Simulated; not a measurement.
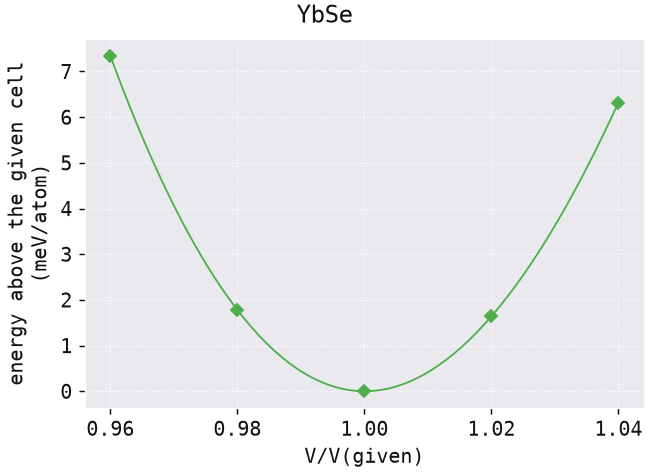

The figure shows the energy above the given cell against V/V(given) for YbSe, space group Fm-3m (No. 225) (cell built by us, not taken from a database).

Structure:
```yaml
crystal:
  lattice:
    - [0.00000, 2.88321, 2.88321]
    - [2.88321, 0.00000, 2.88321]
    - [2.88321, 2.88321, 0.00000]
  atoms:
    - { symbol: Yb, position: [0.50000, 0.50000, 0.50000] }
    - { symbol: Se, position: [0.00000, 0.00000, 0.00000] }
```

Computed with an electronic-structure code: plane-wave density functional theory, PAW datasets, Gaussian smearing 0.05 eV: equation of state, the given zero-pressure cell scaled in volume with shape and atoms relaxed (as far as symmetry leaves them free). Level: PBE with D3(BJ)-ATM, no spin polarisation. The state reached is without moments.

- exact exchange fraction: 0
- fraction rule: fixed
- exchange screening: 0 1/Å
- wave cutoff: 420 eV
- k mesh: 8×8×8

V(given) is 23.97 Å³/atom.

From this curve and the settings, what does the calculation give for the pressure at the same points?

The pressure falls from 2.54 GPa at V/V(given) 0.96 to −2.04 GPa at 1.04, and changes sign near 1.00.

```json
{"V/V(given)": "0.96", "pressure (GPa)": "2.54"}
{"V/V(given)": "0.98", "pressure (GPa)": "1.20"}
{"V/V(given)": "1.00", "pressure (GPa)": "0.01"}
{"V/V(given)": "1.02", "pressure (GPa)": "-1.07"}
{"V/V(given)": "1.04", "pressure (GPa)": "-2.04"}
```

Keep in mind: no spin-orbit coupling, which matters for these elements.

Time and hardware: 5 of the runs behind this (inputs of 2 atoms) took 0.83 to 0.88 s of wall time each (median 0.86 s), on 4 threads of Arm Neoverse V1. Launch command: `dft run input.yaml --threads 4 --pin off --max-ram 6144MiB --backend cpu --events-out ev --progress --plain --runs-dir out`. The hosts were shared, and the program was a development build.
